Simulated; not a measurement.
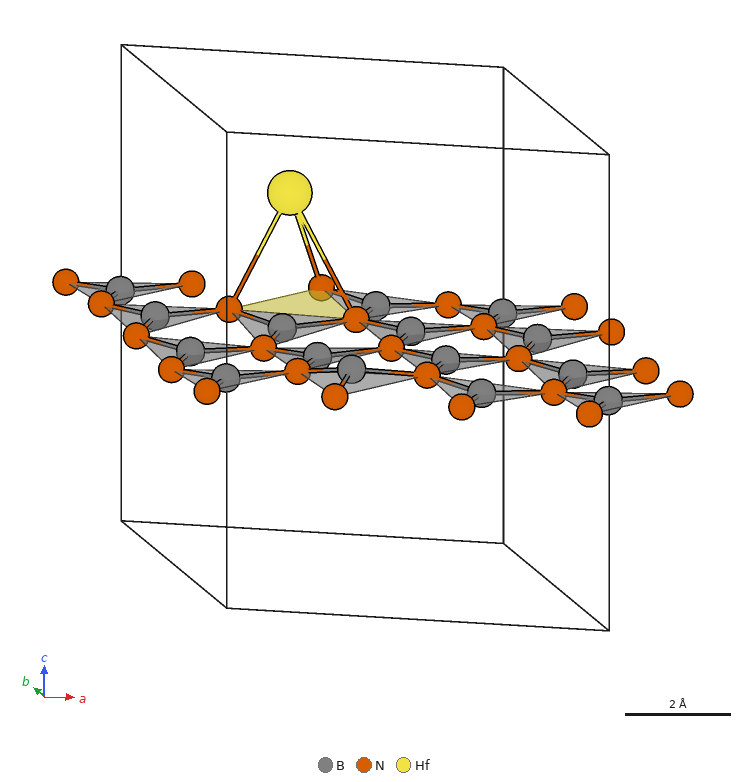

**Figure 1.** The input geometry (polyhedral view of the cell of the calculation, with the vacuum cut short, seen slightly off an axis; polyhedra are completed across the faces of the cell). An atom can appear more than once, as a periodic image.

## Nudged elastic band, with input and output: HfB₉N₉ (part 1 of 3)

System: HfB₉N₉ (slab, 19 atoms in the cell).
Method: DFT PBE, scalar-relativistic, plane waves, PAW, PAW set soft_1, no spin polarisation.

It belongs to a series of runs on one base structure; here: band between the two ends.

### Input file
```yaml
crystal:
  lattice:
    - [7.53, 0.0, 0.0]
    - [-3.765, 6.521171, 0.0]
    - [0.0, 0.0, 12.0]
  atoms:
    - { symbol: B, position: [-0.00083099, 0.00458515, 0.08124973] }
    - { symbol: "N", position: [0.21782861, 0.1169213, 0.08405142] }
    - { symbol: B, position: [-0.00166362, 0.33639225, 0.07705251] }
    - { symbol: "N", position: [0.22007884, 0.44734812, 0.07493541] }
    - { symbol: B, position: [-0.00239348, 0.66873389, 0.08775353] }
    - { symbol: "N", position: [0.2217288, 0.77941605, 0.09100324] }
    - { symbol: B, position: [0.32824717, 0.0065456, 0.10736997] }
    - { symbol: "N", position: [0.55533645, 0.11304952, 0.0909548] }
    - { symbol: B, position: [0.3301914, 0.33557832, 0.08119263] }
    - { symbol: "N", position: [0.55403804, 0.4469336, 0.08722044] }
    - { symbol: B, position: [0.32972867, 0.667005, 0.08087814] }
    - { symbol: "N", position: [0.55411096, 0.78063736, 0.08650096] }
    - { symbol: B, position: [0.66771463, 0.00505349, 0.08095502] }
    - { symbol: "N", position: [0.88738862, 0.11466236, 0.07503237] }
    - { symbol: B, position: [0.66601849, 0.33713553, 0.0877459] }
    - { symbol: "N", position: [0.88735072, 0.44742532, 0.08263665] }
    - { symbol: B, position: [0.66622348, 0.668543, 0.08728097] }
    - { symbol: "N", position: [0.88784279, 0.780734, 0.08726914] }
    - { symbol: Hf, position: [0.41812781, 0.91585705, 0.26891657] }
basis:
  ecutwfc: 420.0
kpoints:
  mp_grid: { grid: [2, 2, 1] }
hamiltonian:
  xc: pbe
  pseudopotentials: { kind: paw, paw: { folder: soft_1 } }
scf:
  occupations: { method: gaussian, width: 0.02 }
  lower_state_search: "off"
neb:
  images: 5
  f_tol: 0.03
  initial_path: linear
  max_iterations: 28
  final_atoms:
    - { symbol: B, position: [0.00104796, 0.00505349, 0.08095502] }
    - { symbol: "N", position: [0.22072195, 0.11466236, 0.07503237] }
    - { symbol: B, position: [-0.00064818, 0.33713553, 0.0877459] }
    - { symbol: "N", position: [0.22068405, 0.44742532, 0.08263665] }
    - { symbol: B, position: [-0.00044319, 0.668543, 0.08728097] }
    - { symbol: "N", position: [0.22117612, 0.780734, 0.08726914] }
    - { symbol: B, position: [0.33250234, 0.00458515, 0.08124973] }
    - { symbol: "N", position: [0.55116194, 0.1169213, 0.08405142] }
    - { symbol: B, position: [0.33166971, 0.33639225, 0.07705251] }
    - { symbol: "N", position: [0.55341217, 0.44734812, 0.07493541] }
    - { symbol: B, position: [0.33093985, 0.66873389, 0.08775353] }
    - { symbol: "N", position: [0.55506213, 0.77941605, 0.09100324] }
    - { symbol: B, position: [0.6615805, 0.0065456, 0.10736997] }
    - { symbol: "N", position: [0.88866978, 0.11304952, 0.0909548] }
    - { symbol: B, position: [0.66352473, 0.33557832, 0.08119263] }
    - { symbol: "N", position: [0.88737137, 0.4469336, 0.08722044] }
    - { symbol: B, position: [0.663062, 0.667005, 0.08087814] }
    - { symbol: "N", position: [0.88744429, 0.78063736, 0.08650096] }
    - { symbol: Hf, position: [0.75146114, 0.91585705, 0.26891657] }
  order_check: true
```

Run on 1 thread of Arm Neoverse N1, 24 GiB of memory available, shared host.

Command:
```bash
dft run input.yaml --threads 1 --pin off --max-ram 3072MiB --backend cpu --events-out ev --progress --plain --runs-dir out
```

### Output
```
Warning: neb: disabling space-group detection — the band's intermediate images generally break the endpoint symmetry, so no spatial operation reduces the k-mesh or symmetrises the density, except that a semilocal band can use its path's symmetry ahead of convergence; time reversal is kept, so that k and −k are solved as one point where they differ and the mesh holds both, and exact exchange and, on two spinor components, a DFT+U term hold to it where the run has them: on two components no moment then forms, and a state that bears one, which a typed moment (crystal.atoms[].spin; refused beside efield: under a hybrid functional) reaches, can lie lower, under hf by electronvolts; crystal.symmetry.detect: false (a key that needs symmetry detection or time reversal refuses this as the deck is read) with time_reversal: false beside it drops time reversal too
Engine: dft, aarch64-unknown-linux-gnu
Pseudopotentials: kind: paw
Pseudopotential: B, paw, valence charge 3, recommended cutoff 420 eV (normal), [file]
Pseudopotential: N, paw, valence charge 5, recommended cutoff 420 eV (normal), [file]
Pseudopotential: Hf, paw, valence charge 26, recommended cutoff 420 eV (normal), [file]
Functional definition: PBE
  parameter kappa = 0.804
  parameter beta = 0.06672455060314922
  exchange = pbe_x(kappa = kappa, mu = beta*pi^2/3)
  correlation = pbe_c(beta = beta)
NEB image 0
Crystal: 19 atoms, lattice volume = 589.253 Å³
Basis set: ecut = 420 eV, 11561 PW (Γ), exchange–correlation on 108×108×162 points (8 copies of the dense FFT grid, shifted against one another)
Bands: 68, of which v1, the nominal top of the filled ones, is band 49 counted from 1 (48 counted from 0)
Symmetry: 1 space group operations
k-points: 4
Non-local potential: B, projectors of the file, l = 0: 2, l = 1: 2, l = 2: 1
Non-local potential: N, projectors of the file, l = 0: 2, l = 1: 2, l = 2: 1
Non-local potential: Hf, projectors of the file, l = 0: 3, l = 1: 2, l = 2: 2, l = 3: 3
PAW form: soft (Blöchl's): semilocal exchange-correlation on the pseudo side does not see the compensation charge
PAW one-centre angular grid: B, 110 points (default); XC on 64 Gauss nodes
PAW one-centre angular grid: N, 110 points (default); XC on 64 Gauss nodes
PAW one-centre angular grid: Hf, 590 points (default); XC on 64 Gauss nodes
Initial density: superposition of atomic densities (neutral atoms: chi_scale 0, normalization atom)
Initial wavefunctions: pseudopotential atomic-orbital guess
Functional: x = pbe(κ = 0.804, μ = 0.2195149727645171), c = pbe(β = 0.06672455060314922)
SCF iter   1: F=—  HF=-20617.314314 eV  |F-HF|=—  |Δ(HF+E_count)|=         —  Δρ=8.93e-2  dr2=7.34e1  ethr=3.10e-3  ⟨swp⟩=8.2  Hψ=1398  notcnv=0  defer=12
preconditioner: auto → LDOS  [metal: Δε(μ)=0.007 eV  Ē_g=13.190 eV  σ=0.020 eV  W_gap=0.19  n_scr=96 (ndim 8)  ℏωp=13.0 eV  f_vac=0.583  D(μ)=27.40/eV (n_scr^D=250)  β→1.0]
SCF iter   2: F=—  HF=-20600.427466 eV  |F-HF|=—  |Δ(HF+E_count)|=    1.69e1  Δρ=5.53e-2  dr2=1.51e1  ethr=3.10e-3  ⟨swp⟩=4.0  Hψ=733  notcnv=0  defer=51
preconditioner: auto → Resta (q_TF=auto, 2.023 Å⁻¹)  ε∞=2.1  [insulator: Δε(μ)=0.217 eV  Ē_g=13.672 eV  σ=0.020 eV  W_gap=1.00  n_scr=96 (ndim 8)  ℏωp=14.5 eV  f_vac=0.577  D(μ)=0.00/eV (n_scr^D=0)  ε∞_Penn≈2.1  vacuum switching on, ρ_ref=1.4e-2 e/Å³  β→0.5]
SCF iter   3: F=—  HF=-20598.824147 eV  |F-HF|=—  |Δ(HF+E_count)|=    1.60e0  Δρ=2.56e-2  dr2=5.87e0  ethr=3.10e-3  ⟨swp⟩=4.0  Hψ=631  notcnv=0  defer=60
SCF iter   4: F=—  HF=-20597.822615 eV  |F-HF|=—  |Δ(HF+E_count)|=    1.00e0  Δρ=9.18e-3  dr2=4.49e-1  ethr=3.10e-3  ⟨swp⟩=3.8  Hψ=592  notcnv=0  defer=60
SCF iter   5: F=—  HF=-20597.938543 eV  |F-HF|=—  |Δ(HF+E_count)|=   1.16e-1  Δρ=4.07e-3  dr2=1.05e-1  ethr=4.59e-4  ⟨swp⟩=3.0  Hψ=539  notcnv=0  defer=60
SCF iter   6: F=—  HF=-20597.925796 eV  |F-HF|=—  |Δ(HF+E_count)|=   1.27e-2  Δρ=1.11e-3  dr2=6.19e-3  ethr=1.07e-4  ⟨swp⟩=3.0  Hψ=433  notcnv=0  defer=60
SCF iter   7: F=—  HF=-20597.927287 eV  |F-HF|=—  |Δ(HF+E_count)|=   1.49e-3  Δρ=4.29e-4  dr2=1.34e-3  ethr=6.32e-6  ⟨swp⟩=2.0  Hψ=420  notcnv=0  defer=60
SCF iter   8: F=—  HF=-20597.927356 eV  |F-HF|=—  |Δ(HF+E_count)|=   6.86e-5  Δρ=1.59e-4  dr2=1.13e-4  ethr=1.36e-6  ⟨swp⟩=2.0  Hψ=360  notcnv=0  defer=60
SCF iter   9: F=—  HF=-20597.927469 eV  |F-HF|=—  |Δ(HF+E_count)|=   1.12e-4  Δρ=4.77e-5  dr2=1.09e-5  ethr=1.15e-7  ⟨swp⟩=2.0  Hψ=352  notcnv=0  defer=60
SCF iter  10: F=—  HF=-20597.927435 eV  |F-HF|=—  |Δ(HF+E_count)|=   3.32e-5  Δρ=1.76e-5  dr2=1.72e-6  ethr=1.11e-8  ⟨swp⟩=2.0  Hψ=439  notcnv=0  defer=60
SCF iter  11: F=—  HF=-20597.927436 eV  |F-HF|=—  |Δ(HF+E_count)|=   8.99e-7  Δρ=6.38e-6  dr2=1.91e-7  ethr=1.76e-9  ⟨swp⟩=2.2  Hψ=392  notcnv=0  defer=60
SCF iter  12: F=-20597.927436 eV  HF=-20597.927436 eV  |F-HF|=4.58e-10  |Δ(HF+E_count)|=   9.50e-8  Δρ=1.94e-6  dr2=2.56e-8  ethr=1.02e-10  ⟨swp⟩=5.0  Hψ=878  notcnv=0
SCF 1 converged in 12 iterations: F = -20597.927436 eV  dr2 = 2.56e-8
  greatest PAW one-centre occupation: 0.999 electrons in one spin orbital (limit 2), on the Hf atom at site 18 (counted from 0), in its partial waves of l = 0
NSCF: frozen V_eff on 4 k-points
NEB image 6
SCF iter   1: F=—  HF=-20617.313829 eV  |F-HF|=—  |Δ(HF+E_count)|=         —  Δρ=8.93e-2  dr2=7.34e1  ethr=3.10e-3  ⟨swp⟩=8.2  Hψ=1409  notcnv=0  defer=17
preconditioner: auto → LDOS  [metal: Δε(μ)=0.007 eV  Ē_g=13.191 eV  σ=0.020 eV  W_gap=0.20  n_scr=96 (ndim 8)  ℏωp=13.0 eV  f_vac=0.583  D(μ)=27.34/eV (n_scr^D=250)  β→1.0]
SCF iter   2: F=—  HF=-20600.431232 eV  |F-HF|=—  |Δ(HF+E_count)|=    1.69e1  Δρ=5.53e-2  dr2=1.51e1  ethr=3.10e-3  ⟨swp⟩=4.0  Hψ=734  notcnv=0  defer=51
preconditioner: auto → Resta (q_TF=auto, 2.023 Å⁻¹)  ε∞=2.1  [insulator: Δε(μ)=0.217 eV  Ē_g=13.666 eV  σ=0.020 eV  W_gap=1.00  n_scr=96 (ndim 8)  ℏωp=14.5 eV  f_vac=0.577  D(μ)=0.00/eV (n_scr^D=0)  ε∞_Penn≈2.1  vacuum switching on, ρ_ref=1.4e-2 e/Å³  β→0.5]
SCF iter   3: F=—  HF=-20598.822975 eV  |F-HF|=—  |Δ(HF+E_count)|=    1.61e0  Δρ=2.56e-2  dr2=5.87e0  ethr=3.10e-3  ⟨swp⟩=4.0  Hψ=628  notcnv=0  defer=60
SCF iter   4: F=—  HF=-20597.822426 eV  |F-HF|=—  |Δ(HF+E_count)|=    1.00e0  Δρ=9.18e-3  dr2=4.48e-1  ethr=3.10e-3  ⟨swp⟩=4.2  Hψ=608  notcnv=0  defer=55
SCF iter   5: F=—  HF=-20597.938392 eV  |F-HF|=—  |Δ(HF+E_count)|=   1.16e-1  Δρ=4.06e-3  dr2=1.04e-1  ethr=4.57e-4  ⟨swp⟩=3.2  Hψ=552  notcnv=0  defer=55
SCF iter   6: F=—  HF=-20597.925791 eV  |F-HF|=—  |Δ(HF+E_count)|=   1.26e-2  Δρ=1.11e-3  dr2=6.19e-3  ethr=1.06e-4  ⟨swp⟩=3.5  Hψ=451  notcnv=0  defer=55
SCF iter   7: F=—  HF=-20597.927296 eV  |F-HF|=—  |Δ(HF+E_count)|=   1.50e-3  Δρ=4.29e-4  dr2=1.33e-3  ethr=6.32e-6  ⟨swp⟩=2.0  Hψ=430  notcnv=0  defer=55
SCF iter   8: F=—  HF=-20597.927351 eV  |F-HF|=—  |Δ(HF+E_count)|=   5.51e-5  Δρ=1.59e-4  dr2=1.13e-4  ethr=1.36e-6  ⟨swp⟩=2.0  Hψ=372  notcnv=0  defer=55
SCF iter   9: F=—  HF=-20597.927464 eV  |F-HF|=—  |Δ(HF+E_count)|=   1.13e-4  Δρ=4.76e-5  dr2=1.08e-5  ethr=1.15e-7  ⟨swp⟩=2.0  Hψ=366  notcnv=0  defer=55
SCF iter  10: F=—  HF=-20597.927435 eV  |F-HF|=—  |Δ(HF+E_count)|=   2.86e-5  Δρ=1.75e-5  dr2=1.70e-6  ethr=1.10e-8  ⟨swp⟩=2.0  Hψ=448  notcnv=0  defer=55
SCF iter  11: F=—  HF=-20597.927436 eV  |F-HF|=—  |Δ(HF+E_count)|=   9.04e-7  Δρ=6.40e-6  dr2=1.93e-7  ethr=1.73e-9  ⟨swp⟩=2.0  Hψ=403  notcnv=0  defer=55
SCF iter  12: F=-20597.927436 eV  HF=-20597.927436 eV  |F-HF|=2.47e-10  |Δ(HF+E_count)|=   9.31e-8  Δρ=1.93e-6  dr2=2.57e-8  ethr=1.02e-10  ⟨swp⟩=5.0  Hψ=877  notcnv=0
[...]
NSCF: frozen V_eff on 4 k-points
NEB end point (image 0): max|allowed force component| = 1.219e-2 eV/Å (the criterion of neb.relax_end_points is 1.000e-2)
NEB end point (image 6): max|allowed force component| = 1.219e-2 eV/Å (the criterion of neb.relax_end_points is 1.000e-2)
NEB image 1
preconditioner: auto → Resta (q_TF=auto, 2.023 Å⁻¹)  ε∞=1.9  [insulator: Δε(μ)=0.386 eV  Ē_g=14.350 eV  σ=0.020 eV  W_gap=1.00  n_scr=96 (ndim 8)  ℏωp=13.7 eV  f_vac=0.582  D(μ)=0.00/eV (n_scr^D=0)  ε∞_Penn≈1.9  vacuum switching on, ρ_ref=1.5e-2 e/Å³]
NEB image 2
preconditioner: auto → Resta (q_TF=auto, 2.023 Å⁻¹)  ε∞=2.0  [insulator: Δε(μ)=0.242 eV  Ē_g=13.194 eV  σ=0.020 eV  W_gap=1.00  n_scr=96 (ndim 8)  ℏωp=13.0 eV  f_vac=0.583  D(μ)=0.00/eV (n_scr^D=0)  ε∞_Penn≈2.0  vacuum switching on, ρ_ref=1.3e-2 e/Å³]
NEB image 3
preconditioner: auto → LDOS  [metal: Δε(μ)=0.005 eV  Ē_g=13.196 eV  σ=0.020 eV  W_gap=0.13  n_scr=96 (ndim 8)  ℏωp=13.0 eV  f_vac=0.584  D(μ)=29.41/eV (n_scr^D=286)  β→1.0]
preconditioner: auto → Resta (q_TF=auto, 2.023 Å⁻¹)  ε∞=2.2  [insulator: Δε(μ)=0.215 eV  Ē_g=13.517 eV  σ=0.020 eV  W_gap=1.00  n_scr=96 (ndim 8)  ℏωp=14.5 eV  f_vac=0.583  D(μ)=0.00/eV (n_scr^D=0)  ε∞_Penn≈2.2  vacuum switching on, ρ_ref=1.3e-2 e/Å³  β→0.5]
NEB image 4
preconditioner: auto → LDOS  [insulator: Δε(μ)=0.072 eV  Ē_g=13.203 eV  σ=0.020 eV  W_gap=0.99  n_scr=96 (ndim 8)  ℏωp=13.0 eV  f_vac=0.583  D(μ)=1.06/eV (n_scr^D=2)  ε∞_Penn≈2.0  β→1.0]
NEB image 5
preconditioner: auto → LDOS  [metal: Δε(μ)=0.010 eV  Ē_g=13.201 eV  σ=0.020 eV  W_gap=0.27  n_scr=96 (ndim 8)  ℏωp=13.0 eV  f_vac=0.583  D(μ)=26.97/eV (n_scr^D=244)  β→1.0]
preconditioner: auto → Resta (q_TF=auto, 2.023 Å⁻¹)  ε∞=2.2  [insulator: Δε(μ)=0.484 eV  Ē_g=13.429 eV  σ=0.020 eV  W_gap=1.00  n_scr=96 (ndim 8)  ℏωp=14.5 eV  f_vac=0.579  D(μ)=0.00/eV (n_scr^D=0)  ε∞_Penn≈2.2  vacuum switching on, ρ_ref=1.3e-2 e/Å³  β→0.5]
NEB iter   1: max|band force component| = 1.591e0 eV/Å  barrier→ = 0.3590 eV  barrier← = 0.3590 eV  Δτ_max = 0.1595 Å  (86 SCF iters)
NEB image 1
Initial density: handed on by an earlier stage of this run
Initial wavefunctions: those handed on with the density
preconditioner: auto → LDOS  [insulator: Δε(μ)=0.050 eV  Ē_g=13.339 eV  σ=0.020 eV  W_gap=0.92  n_scr=96 (ndim 8)  ℏωp=14.5 eV  f_vac=0.615  D(μ)=6.22/eV (n_scr^D=22)  ε∞_Penn≈2.2  β→1.0]
NEB image 2
preconditioner: auto → Resta (q_TF=auto, 2.023 Å⁻¹)  ε∞=2.2  [insulator: Δε(μ)=0.261 eV  Ē_g=13.258 eV  σ=0.020 eV  W_gap=1.00  n_scr=96 (ndim 8)  ℏωp=14.5 eV  f_vac=0.612  D(μ)=0.00/eV (n_scr^D=0)  ε∞_Penn≈2.2  vacuum switching on, ρ_ref=1.3e-2 e/Å³]
NEB image 3
preconditioner: auto → Resta (q_TF=auto, 2.023 Å⁻¹)  ε∞=2.2  [insulator: Δε(μ)=0.248 eV  Ē_g=13.140 eV  σ=0.020 eV  W_gap=1.00  n_scr=96 (ndim 8)  ℏωp=14.5 eV  f_vac=0.610  D(μ)=0.00/eV (n_scr^D=0)  ε∞_Penn≈2.2  vacuum switching on, ρ_ref=1.3e-2 e/Å³]
NEB image 4
preconditioner: auto → Resta (q_TF=auto, 2.023 Å⁻¹)  ε∞=2.2  [insulator: Δε(μ)=0.246 eV  Ē_g=13.102 eV  σ=0.020 eV  W_gap=1.00  n_scr=96 (ndim 8)  ℏωp=14.5 eV  f_vac=0.610  D(μ)=0.00/eV (n_scr^D=0)  ε∞_Penn≈2.2  vacuum switching on, ρ_ref=1.2e-2 e/Å³]
NEB image 5
preconditioner: auto → Resta (q_TF=auto, 2.023 Å⁻¹)  ε∞=2.2  [insulator: Δε(μ)=0.336 eV  Ē_g=13.131 eV  σ=0.020 eV  W_gap=1.00  n_scr=96 (ndim 8)  ℏωp=14.5 eV  f_vac=0.611  D(μ)=0.00/eV (n_scr^D=0)  ε∞_Penn≈2.2  vacuum switching on, ρ_ref=1.3e-2 e/Å³]
NEB iter   2: max|band force component| = 1.006e0 eV/Å  barrier→ = 0.1365 eV  barrier← = 0.1365 eV  Δτ_max = 0.1446 Å  (47 SCF iters)
[... from here on the SCF iterations and repeated set-up lines of each step are left out, up to the last step ...]
NEB image 1
NEB image 2
NEB image 3
NEB image 4
NEB image 5
NEB iter   3: max|band force component| = 5.193e-1 eV/Å  barrier→ = 0.1117 eV  barrier← = 0.1117 eV  Δτ_max = 0.1987 Å  (48 SCF iters)
NEB image 1
NEB image 2
NEB image 3
NEB image 4
NEB image 5
NEB iter   4: max|band force component| = 3.138e-1 eV/Å  barrier→ = 0.1229 eV  barrier← = 0.1229 eV  CI = image 1  Δτ_max = 0.1301 Å  (45 SCF iters)
NEB image 1
NEB image 2
NEB image 3
NEB image 4
NEB image 5
NEB iter   5: max|band force component| = 4.735e-1 eV/Å  barrier→ = 0.1146 eV  barrier← = 0.1146 eV  CI = image 1  Δτ_max = 0.0673 Å  (44 SCF iters)
NEB image 1
NEB image 2
NEB image 3
NEB image 4
NEB image 5
NEB iter   6: max|band force component| = 4.335e-1 eV/Å  barrier→ = 0.1105 eV  barrier← = 0.1105 eV  CI = image 1  Δτ_max = 0.1308 Å  (40 SCF iters)
NEB image 1
NEB image 2
NEB image 3
NEB image 4
NEB image 5
NEB iter   7: max|band force component| = 1.839e-1 eV/Å  barrier→ = 0.1071 eV  barrier← = 0.1071 eV  CI = image 1  Δτ_max = 0.0555 Å  (45 SCF iters)
NEB image 1
NEB image 2
NEB image 3
NEB image 4
NEB image 5
NEB iter   8: max|band force component| = 1.427e-1 eV/Å  barrier→ = 0.1009 eV  barrier← = 0.1009 eV  CI = image 1  Δτ_max = 0.0440 Å  (41 SCF iters)
NEB image 1
NEB image 2
NEB image 3
NEB image 4
NEB image 5
NEB iter   9: max|band force component| = 1.421e-1 eV/Å  barrier→ = 0.0945 eV  barrier← = 0.0945 eV  CI = image 1  Δτ_max = 0.0378 Å  (45 SCF iters)
NEB image 1
NEB image 2
NEB image 3
NEB image 4
NEB image 5
NEB iter  10: max|band force component| = 1.080e-1 eV/Å  barrier→ = 0.0853 eV  barrier← = 0.0853 eV  CI = image 1  Δτ_max = 0.0368 Å  (37 SCF iters)
NEB image 1
NEB image 2
NEB image 3
NEB image 4
NEB image 5
```

Run time: the PBE path search behind this (19 atoms in its input) needed 32 min of wall time on one thread of Arm Neoverse N1. The machine was shared, so the time is rough. The program was a development build.
